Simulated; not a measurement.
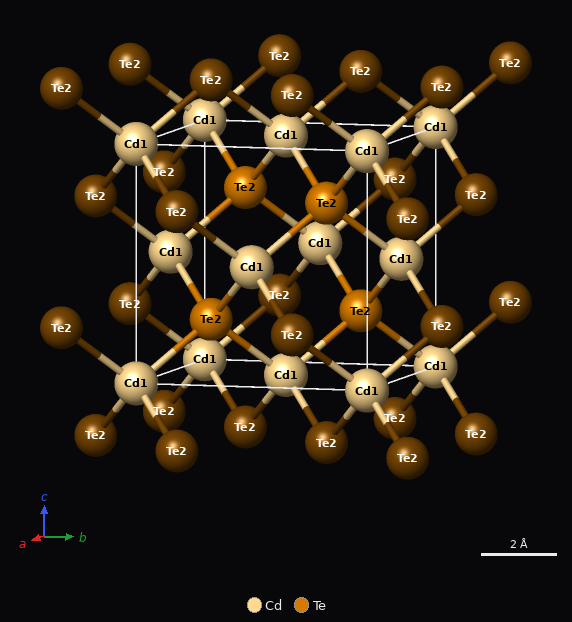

Figure 1. The input geometry of the first run (ball-and-stick view of the cell 4 times as large as that of the calculation, set on its symmetry axes, seen slightly off an axis; neighbours outside the cell are drawn fainter; atoms are numbered from 1 in the order of the input).

## What a change does: single-point calculation on CdTe

System: CdTe (2 atoms in the cell).
Method of the first run: Hartree-Fock, scalar-relativistic, plane waves, PAW, no spin polarisation.

The structure was built on a prototype by a generator; it need not be a known phase. Text and figures count atoms from 1; the logs count them from 0 in places.

## Input file, the first run
```yaml
crystal:
  lattice:
    - [0.0, 3.2446712968, 3.2446712968]
    - [3.2446712968, 0.0, 3.2446712968]
    - [3.2446712968, 3.2446712968, 0.0]
  atoms:
    - { symbol: Cd, position: [0.0, 0.0, 0.0] }
    - { symbol: Te, position: [0.25, 0.25, 0.25] }
basis:
  ecutwfc: 420
kpoints:
  mp_grid: { grid: [4, 4, 4] }
  band_path:
    path:
      - [0.0, 0.0, 0.0]
      - [-0.5, -0.5, 0.0]
      - [-0.375, -0.375, 0.25]
      - [-0.375, 0.0, 0.375]
      - [0.0, 0.0, 0.5]
      - [-0.5, -0.25, 0.25]
    npoints: 1
hamiltonian:
  xc: hf
scf:
  occupations: { method: fixed }
  n_extra_bands: 4
output:
  eigenvalues: true
```

Command:
```bash
dft run input.yaml --threads 2 --pin off --max-ram 5120MiB --backend cpu --events-out ev --progress --plain --runs-dir out
```

Hardware: 2 threads of AMD EPYC (Zen 3), 189 GiB of memory available, shared host.

## Output, shortened to warnings, some set-up lines, iterations and results (the first run)
```
Basis set: ecut = 420 eV, 1363 PW (Γ)
Symmetry: 24 space group operations
k-points: 8 of 64 (time reversal used)
Initial density: superposition of atomic densities (neutral atoms: chi_scale 0, normalization atom), corrected by the library's trained network
[...]
SCF iter   1: F=—  HF=-15088.854099 eV  |F-HF|=—  |Δ(HF+E_count)|=         —  Δρ=1.04e-2  dr2=5.21e-2  ethr=1.77e-3  ⟨swp⟩=8.0  Hψ=803  notcnv=0
SCF iter   2: F=—  HF=-15088.835107 eV  |F-HF|=—  |Δ(HF+E_count)|=   1.90e-2  Δρ=2.78e-3  dr2=5.02e-3  ethr=1.39e-5  ⟨swp⟩=2.1  Hψ=930  notcnv=0
SCF iter   3: F=—  HF=-15088.833433 eV  |F-HF|=—  |Δ(HF+E_count)|=   1.67e-3  Δρ=6.21e-4  dr2=1.35e-4  ethr=1.39e-5  ⟨swp⟩=3.1  Hψ=481  notcnv=0
SCF iter   4: F=-15088.833495 eV  HF=-15088.833476 eV  |F-HF|=1.91e-5  |Δ(HF+E_count)|=   4.31e-5  Δρ=2.64e-4  dr2=2.33e-5  ethr=3.74e-7  ⟨swp⟩=3.0  Hψ=441  notcnv=0
SCF 1 stopped early in 4 iterations: F = -15088.833495 eV  dr2 = 2.33e-5
[... 14 lines ...]
SCF iter   3: F=-15116.889099 eV  HF=-15116.889099 eV  |F-HF|=2.64e-7  |Δ(HF+E_count)|=   1.06e-7  Δρ=2.05e-5  dr2=3.90e-7  ethr=2.36e-9  ⟨swp⟩=3.9  Hψ=540  notcnv=0
SCF 4 stopped early in 3 iterations: F = -15116.889099 eV  dr2 = 3.90e-7
SCF iter   1: F=—  HF=-15116.889100 eV  |F-HF|=—  |Δ(HF+E_count)|=         —  Δρ=7.93e-6  dr2=3.43e-8  ethr=2.01e-8  ⟨swp⟩=2.5  Hψ=396  notcnv=0
SCF iter   2: F=-15116.889100 eV  HF=-15116.889100 eV  |F-HF|=6.41e-9  |Δ(HF+E_count)|=   3.47e-8  Δρ=2.99e-6  dr2=1.40e-8  ethr=5.45e-11  ⟨swp⟩=4.2  Hψ=644  notcnv=0
SCF 5 converged in 2 iterations: F = -15116.889100 eV  dr2 = 1.40e-8
hybrid outer 4: dexx = +7.020e-8 eV, tail = 3.70e-8 eV, Δε = 1.78e-3 eV (about 5.78e-4 eV left of the loop's levels)
the search or the solves at the SCF's close seem to have found levels that the self-consistency loop had missed (the run counts 1). By its estimate they hold under 1e-12 electrons; where the run keeps them, the occupations were computed again with them
NSCF: frozen V_eff on 6 k-points
hybrid SCF converged: 4 outer / 15 inner (+4 warm-up), last move |dexx| = 7.02e-8 eV, tail = 3.70e-8 eV
Stability not checked: this state was not tested for a lower state beside it, because the functional holds exact exchange (a hybrid, or Hartree-Fock), whose exchange loop this test does not read (fock_operator; see scf.lower_state_search)
Free energy (F): -15116.889100 eV
Frozen-core exchange: fock
Harris-Foulkes:  -15116.889100 eV  (|F-HF|=6.41e-9)
Internal energy: -15116.889100 eV  (E = F + TS)
E sigma→0 (E₀):  -15116.889100 eV
Fermi energy:    5.224041 eV
--- Per-component energies (eV) ---
  E_band       = -1158.318768
  E_kinetic    = 689.943862
  E_local      = -5420.368327  (includes V_loc(G=0)·N_el)
  E_nonlocal   = -290.636877
  E_hartree    = 2746.330743
  E_xc         = 0.000000
  E_vxc        = 0.000000  (∫ρ·V_xc dr)
  E_exx        = -596.032696  (= α·E_x^exact, valence–valence)
  E_paw        = -8337.157435  (= ΣΔE_a)
  E_vpaw       = -437.855863  (= ΣTr[D̂ρ^β])
  E_aug_tail   = -0.000187  (compensation charges beyond the density's cutoff)
  E_ewald      = -3906.392214
  E_core_change = -2.575969  (= ΣΔE_core)
  E_smearing   = -0.000000  (= −TS)
  E_closure    = -0.000000  (closes the sum)
  Σ components = -15116.889100   (vs F -15116.889100, Δ=0.00e0)
```

For the second run the input was changed thus:
```diff
-  xc: hf
+  xc: pbe0
```

How does the second run compare with the first run?

The total energies belong to different methods, so their difference says nothing on which is more stable or more accurate. The gap on the mesh goes from 7.46 to 2.28 eV. The functional changes from hf to PBE0. The SCF takes 11 iterations against 19.

## Output, shortened to warnings, some set-up lines, iterations and results (the second run)
```
Basis set: ecut = 420 eV, 1363 PW (Γ)
Symmetry: 24 space group operations
k-points: 8 of 64 (time reversal used)
Initial density: superposition of atomic densities (neutral atoms: chi_scale 0, normalization atom), corrected by the library's trained network
[...]
SCF iter   1: F=—  HF=-15235.247605 eV  |F-HF|=—  |Δ(HF+E_count)|=         —  Δρ=8.85e-4  dr2=7.54e-4  ethr=1.77e-3  ⟨swp⟩=8.1  Hψ=793  notcnv=0
SCF iter   2: F=-15235.247861 eV  HF=-15235.247792 eV  |F-HF|=6.84e-5  |Δ(HF+E_count)|=   1.88e-4  Δρ=1.67e-4  dr2=1.21e-5  ethr=3.34e-8  ⟨swp⟩=3.1  Hψ=1050  notcnv=0
SCF 1 stopped early in 2 iterations: F = -15235.247861 eV  dr2 = 1.21e-5
SCF iter   1: F=—  HF=-15242.072974 eV  |F-HF|=—  |Δ(HF+E_count)|=         —  Δρ=5.20e-3  dr2=1.28e-2  ethr=3.37e-7  ⟨swp⟩=7.5  Hψ=907  notcnv=0
SCF iter   2: F=—  HF=-15242.069968 eV  |F-HF|=—  |Δ(HF+E_count)|=   3.01e-3  Δρ=1.99e-3  dr2=2.45e-3  ethr=3.37e-7  ⟨swp⟩=4.0  Hψ=672  notcnv=0
SCF iter   3: F=—  HF=-15242.080027 eV  |F-HF|=—  |Δ(HF+E_count)|=   1.01e-2  Δρ=1.46e-3  dr2=9.41e-4  ethr=3.37e-7  ⟨swp⟩=4.2  Hψ=650  notcnv=0
SCF iter   4: F=—  HF=-15242.079866 eV  |F-HF|=—  |Δ(HF+E_count)|=   1.61e-4  Δρ=3.46e-4  dr2=8.91e-5  ethr=3.37e-7  ⟨swp⟩=3.4  Hψ=529  notcnv=0
SCF iter   5: F=—  HF=-15242.080145 eV  |F-HF|=—  |Δ(HF+E_count)|=   2.79e-4  Δρ=1.77e-4  dr2=2.03e-5  ethr=1.24e-7  ⟨swp⟩=3.8  Hψ=503  notcnv=0
SCF iter   6: F=-15242.080139 eV  HF=-15242.080140 eV  |F-HF|=8.58e-8  |Δ(HF+E_count)|=   5.09e-6  Δρ=2.51e-5  dr2=3.30e-6  ethr=4.76e-8  ⟨swp⟩=3.0  Hψ=469  notcnv=0
SCF 2 stopped early in 6 iterations: F = -15242.080139 eV  dr2 = 3.30e-6
SCF iter   1: F=—  HF=-15242.080358 eV  |F-HF|=—  |Δ(HF+E_count)|=         —  Δρ=5.60e-5  dr2=1.71e-6  ethr=1.14e-6  ⟨swp⟩=2.8  Hψ=400  notcnv=0
SCF iter   2: F=—  HF=-15242.080358 eV  |F-HF|=—  |Δ(HF+E_count)|=   8.92e-8  Δρ=2.03e-5  dr2=3.19e-7  ethr=4.36e-9  ⟨swp⟩=4.0  Hψ=592  notcnv=0
SCF iter   3: F=-15242.080358 eV  HF=-15242.080358 eV  |F-HF|=2.64e-8  |Δ(HF+E_count)|=   4.05e-7  Δρ=8.21e-6  dr2=4.58e-8  ethr=6.11e-10  ⟨swp⟩=3.6  Hψ=474  notcnv=0
SCF 3 converged in 3 iterations: F = -15242.080358 eV  dr2 = 4.58e-8
hybrid outer 2: dexx = +8.394e-7 eV, tail = 1.31e-7 eV, Δε = 2.66e-3 eV (about 1.77e-4 eV left of the loop's levels)
NSCF: frozen V_eff on 6 k-points
hybrid SCF converged: 2 outer / 9 inner (+2 warm-up), last move |dexx| = 8.39e-7 eV, tail = 1.31e-7 eV
Stability not checked: this state was not tested for a lower state beside it, because the functional holds exact exchange (a hybrid, or Hartree-Fock), whose exchange loop this test does not read (fock_operator; see scf.lower_state_search)
Free energy (F): -15242.080358 eV
Frozen-core exchange: fock
Harris-Foulkes:  -15242.080358 eV  (|F-HF|=2.64e-8)
Internal energy: -15242.080358 eV  (E = F + TS)
E sigma→0 (E₀):  -15242.080358 eV
Fermi energy:    6.589824 eV
--- Per-component energies (eV) ---
  E_band       = -895.684411
  E_kinetic    = 686.523078
  E_local      = -5430.769890  (includes V_loc(G=0)·N_el)
  E_nonlocal   = -276.962495
  E_hartree    = 2741.522358
  E_xc         = -231.908475
  E_vxc        = -251.130966  (∫ρ·V_xc dr)
  E_exx        = -148.476461  (= α·E_x^exact, valence–valence)
  E_paw        = -8674.837220  (= ΣΔE_a)
  E_vpaw       = -809.427658  (= ΣTr[D̂ρ^β])
  E_aug_tail   = -0.000163  (compensation charges beyond the density's cutoff)
  E_ewald      = -3906.392214
  E_core_change = -0.778877  (= ΣΔE_core)
  E_smearing   = -0.000000  (= −TS)
  E_closure    = -0.000000  (closes the sum)
  Σ components = -15242.080358   (vs F -15242.080358, Δ=0.00e0)
```

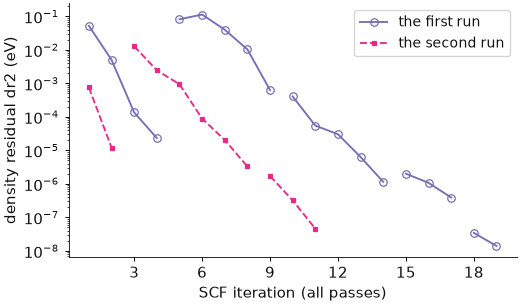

Figure 2. Convergence of the two runs: density residual dr2 against the SCF iteration. A break in a curve parts two SCF passes. The first run takes 19 iterations in all, and the second run takes 11.

## The two runs side by side

```csv
quantity,the first run,the second run
outcome,converged,converged
free energy per atom (eV),−7558.4446,−7621.0402
gap on the mesh (eV),7.46,2.28
SCF iterations,19,11
irreducible k-points,8,8
plane waves at Γ,1363,1363
wall time (shared host),82 s,66 s
```
